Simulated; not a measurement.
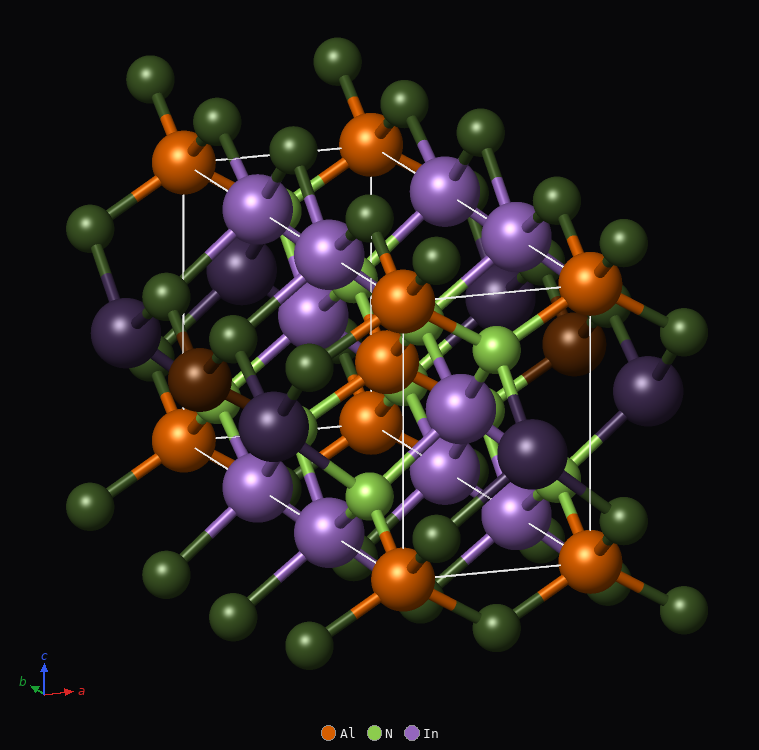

Drawn in the ball-and-stick manner and seen slightly off an axis. The parallelepiped is the conventional unit cell. Bonds that leave the box are completed with the atoms at their other ends, in fainter colours.

AlIn2N3, space group Imm2 (No. 44), a = 3.359 Å, b = 10.166 Å, c = 4.797 Å, α = 90.00°, β = 90.00°, γ = 90.00°. The model was built from a structure type filled with these elements by a generator (whether the compound takes this form wasn't checked). Earlier steps of the study may have refined or changed the cell and positions. An electronic-structure calculation with the program was run on it.

This one geometry was computed with an electronic-structure code (DFT, plane waves, PAW) at five levels of theory: PBE, PBE0, HSE06, r2SCAN and PBE with spin-orbit coupling. It was relaxed beforehand with r2SCAN.

Question: Which level gives the highest pressure at this volume, and what does that say about its equilibrium volume?

Answer: Highest: PBE (4.1 GPa) and PBE with spin-orbit coupling (4.0 GPa), which points to the largest equilibrium volume. Lowest, with the smallest volume: PBE0 (-1.3 GPa) and HSE06 (-1.2 GPa). Levels within 0.5 GPa of each other can't be told apart.

Question: How does the band gap change with the level of theory?

Answer: PBE: a gap of 0.58 eV, direct; PBE with spin-orbit coupling: a gap of 0.58 eV, direct; r2SCAN: a gap of 0.92 eV, direct; HSE06: a gap of 1.60 eV, direct; PBE0: a gap of 2.25 eV, direct.

Question: Collect the results in a table.

Answer:
| level | cutoff (eV) | k-mesh of the run's cell | gap (eV) | pressure (GPa) |
| --- | --- | --- | --- | --- |
| PBE | 420 | 10×10×10 | 0.58 | 4.1 |
| PBE0 | 420 | 6×6×6 | 2.25 | -1.3 |
| HSE06 | 420 | 6×6×6 | 1.60 | -1.2 |
| r2SCAN | 500 | 10×10×10 | 0.92 | 0.0 |
| PBE with spin-orbit coupling | 420 | 10×10×10 | 0.58 | 4.0 |

Gaps are taken on the k-mesh, the band path or extra points of each run.

Time and hardware: 5 timed runs behind this (inputs of 6 atoms) took 19 s to 6.9 min of wall time each (median 83 s), on 4 threads of AMD EPYC (Zen 3). For example: PBE band structure, 19 s; r2SCAN single point, 35 s; HSE06 single point, 6.8 min; PBE0 single point, 6.9 min. Launch command: `dft run input.yaml --threads 4 --pin off --max-ram 6451MiB --backend cpu --events-out ev --progress --plain --runs-dir out`. The times give a sense of scale, and aren't a controlled comparison. The hosts were shared, and the program was a development build.
